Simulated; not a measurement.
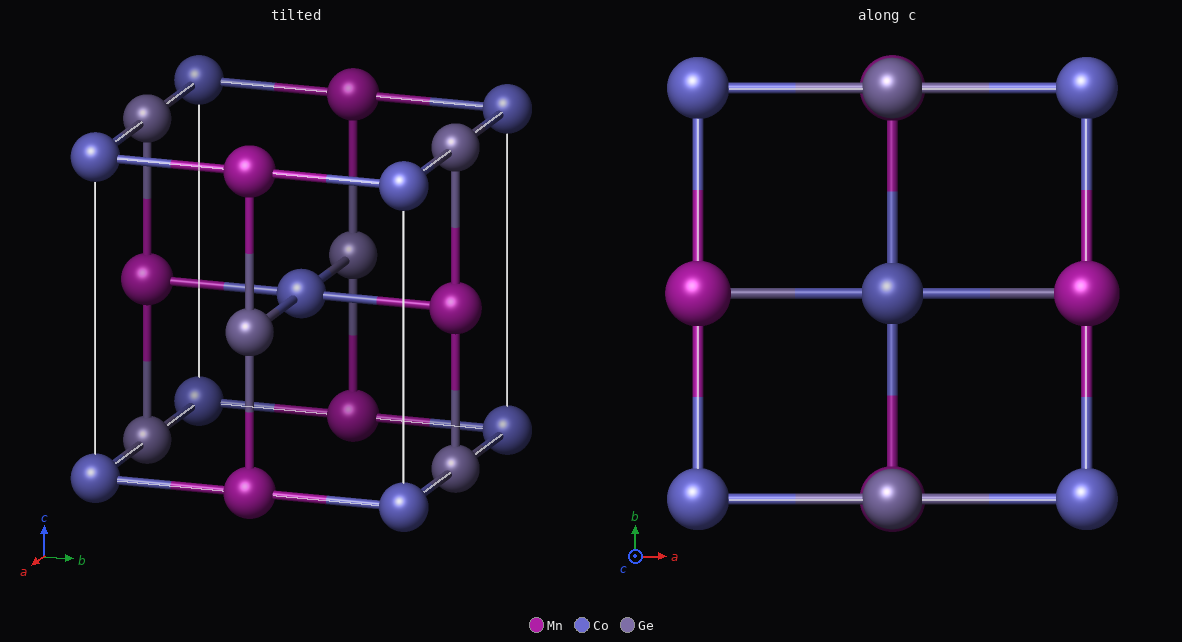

We look at a ball-and-stick model of the crystal slightly off an axis and along the c axis. The wireframe shows the conventional unit cell. Cell: a = 4.51 Å, b = 4.77 Å, c = 4.86 Å, α = 90.00°, β = 90.00°, γ = 90.00°.

Origin of the cell: a random cell made by a generator, so it need not be a real form of the compound. Earlier steps of the study may have refined or changed the cell and positions. The program was used for an electronic-structure calculation on it.

### In words:

Chemical formula MnCoGe. It is body-centred orthorhombic, space group Immm (No. 71). It has 6 atoms to the cell (2 Mn, 2 Co, 2 Ge). Counting contacts within bonding distance, the coordination numbers are Mn 4, Co 4 and Ge 4.

The numbers come from DFT PBE, scalar-relativistic, plane waves, PAW, using plane waves up to 420 eV, k-points about 0.14 Å⁻¹ apart, Gaussian smearing of 0.1 eV, collinear spins.

### Which atoms carry magnetic moments in this run, and how do they order?

The state reached is ferromagnetic. Sizes: Mn 3.4 μB and Co 1.2 μB; net moment 4.8 μB in the run's cell of 3 atoms.

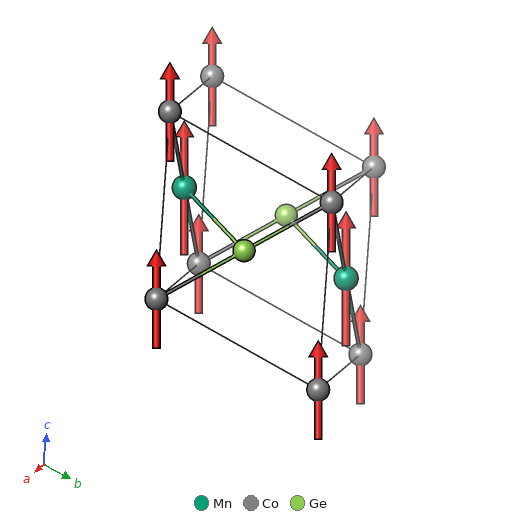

Site moments above 0.25 μB as arrows, small induced ones on non-metal atoms left out (red along the largest or up, blue against, purple across). The run's cell of 3 atoms is drawn, so axes and origin can differ from the first picture.

### Does it come out as a metal, or with a gap?

No gap: in this calculation bands cross the Fermi level.

### How are the electrons shared out in a Bader analysis?

Mn +0.51 e; Co -0.23 e; Ge -0.27 e.

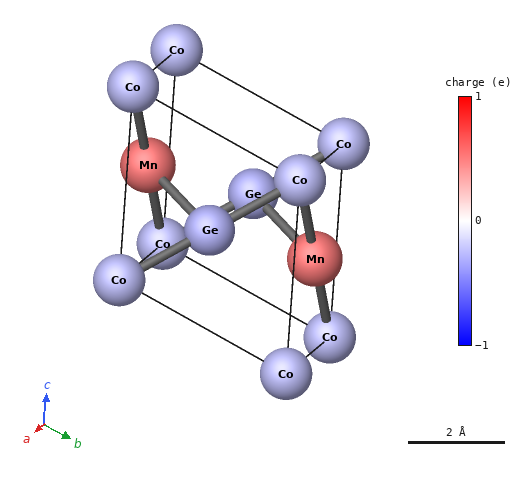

The atoms coloured by those charges. The run's cell of 3 atoms is drawn, so axes and origin can differ from the first picture.

### Do the forces and the stress vanish for this geometry?

Yes. All forces vanish to within 0.01 eV/Å. The pressure is 0.0 GPa, close to zero.

Time and hardware: the run behind this (3 atoms in its input, 2 SCF iterations) took 37 s on 4 threads of Intel Xeon at 2.6 GHz (Ice Lake), with a peak memory of 1.2 GiB. Command: `dft run input.yaml --threads 4 --pin off --max-ram 8192MiB --backend cpu --events-out ev --progress --plain --runs-dir out`. The host was shared, so the time is rough. The program was a development build.
